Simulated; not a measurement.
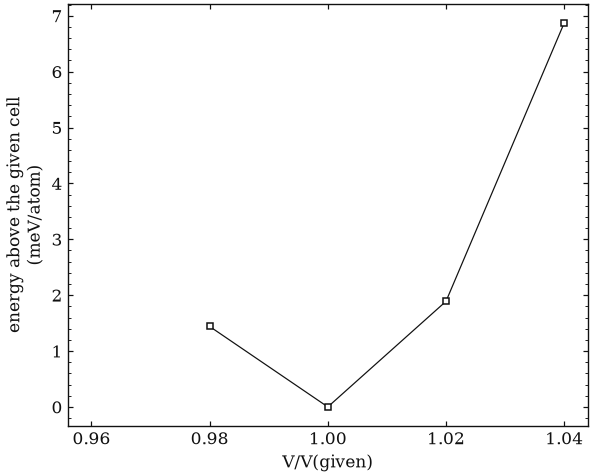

Plotted: energy above the given cell against V/V(given) for LaCu₂, space group P6/mmm (No. 191) (cell built by us, not taken from a database).

Cell as given: a = 4.343 Å, b = 4.343 Å, c = 3.673 Å, α = 90.00°, β = 90.00°, γ = 120.00°; 3 atoms.

Computed with an electronic-structure code: plane-wave density functional theory, PAW datasets, Gaussian smearing 0.05 eV: equation of state, the given zero-pressure cell scaled in volume with shape and atoms relaxed (as far as symmetry leaves them free). Level: RPBE with D4, no spin polarisation. The state reached is without moments.

```json
{"setting": "exact exchange fraction", "value": "0"}
{"setting": "fraction rule", "value": "fixed"}
{"setting": "exchange screening", "value": "0 1/Å"}
{"setting": "wave cutoff", "value": "420 eV"}
{"setting": "k mesh", "value": "8×8×6"}
```

V(given) is 20.00 Å³/atom.

The point at V/V(given) 0.96 is left out of the plot. What does the calculation give there?

```csv
V/V(given),energy above the given cell (meV/atom)
0.96,6.64
```

Caveats: no spin-orbit coupling, which matters for these elements.

Time and hardware: 5 of the runs behind this (inputs of 3 atoms) took 4.8 to 6.2 s of wall time each (median 5.9 s), on 4 threads of Arm Neoverse V1. Launch command: `dft run input.yaml --threads 4 --pin off --max-ram 6144MiB --backend cpu --events-out ev --progress --plain --runs-dir out`. The hosts were shared, and the program was a development build.
